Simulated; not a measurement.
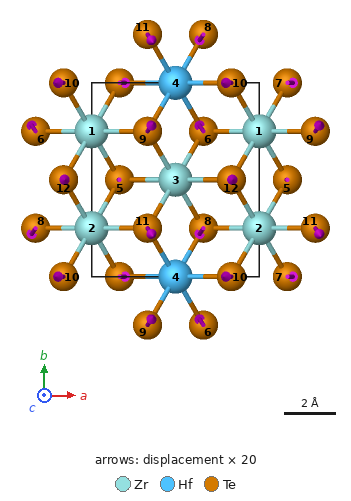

This is a relaxation of crystalline HfZr₃Te₈ (a generated structure, set up in P2/m) (coarse preliminary run). The starting structure is drawn; purple arrows show the displacements (the part carried along by the change of the cell is left out), magnified 20 times.

Style: ball-and-stick. Shown: the cell of the calculation, along the c axis.

Level of theory: DFT PBE, scalar-relativistic, plane waves, PAW. Settings: plane-wave cutoff 420 eV; k-point mesh 4 × 2 × 4; occupations gaussian; smearing width 0.1 eV; no spin polarisation; cell and atoms relaxed; force threshold 0.04 eV/Å; at most 70 steps.

Question: Describe the change and its energy.

Answer: The energy falls by 1.435 eV per cell of the calculation in 3 accepted moves (4 points after the start). Largest force component: 1.8 eV/Å at the start, 0.03 eV/Å at the end. The pressure goes from 9.81 to 0.11 GPa. At 1 point the geometry stayed and the basis and grid were re-selected for the new cell (energy shift of 5.8 meV per cell of the calculation at most each time). The largest moves relative to the cell, 0.060 Å, are those of Te5 and Te12. Te12 goes along +c. By element the largest moves are Te 0.060 Å, Zr 0.003 Å. Hf stays in place. The volume changes by +10.7 %, with a 6.660 → 6.824 Å (+2.5 %), b 7.690 → 7.999 Å (+4.0 %), c 6.773 → 7.037 Å (+3.9 %). Some distances before and after: Zr1–Te10 2.781 → 2.923 Å, Zr1–Te6 2.781 → 2.907 Å, Zr3–Te12 2.781 → 2.905 Å, Hf4–Te11 2.781 → 2.899 Å. Among the angles between lasting bonds that change: Zr2–Te8–Zr3 87.5° → 85.4°, Te6–Hf4–Te7 87.5° → 85.4°, Te6–Hf4–Te10 92.5° → 94.6°. The space group stays P2/m (No. 10).

Limits of the set-up: the k-point mesh is coarse for a cell with partly filled bands; layers or molecules are held without a dispersion correction, so any spacing between them is unreliable.

Time and hardware: the PBE cell relaxation behind this (12 atoms in its input) needed 2.7 min of wall time on 4 threads of Intel Xeon at 2.5 GHz (Skylake/Cascade Lake), with a peak memory of 1.7 GiB. Command: `dft run input.yaml --threads 4 --pin off --max-ram 8192MiB --backend cpu --events-out ev --progress --plain --runs-dir out`. The host was shared with other jobs. The program was a development build.
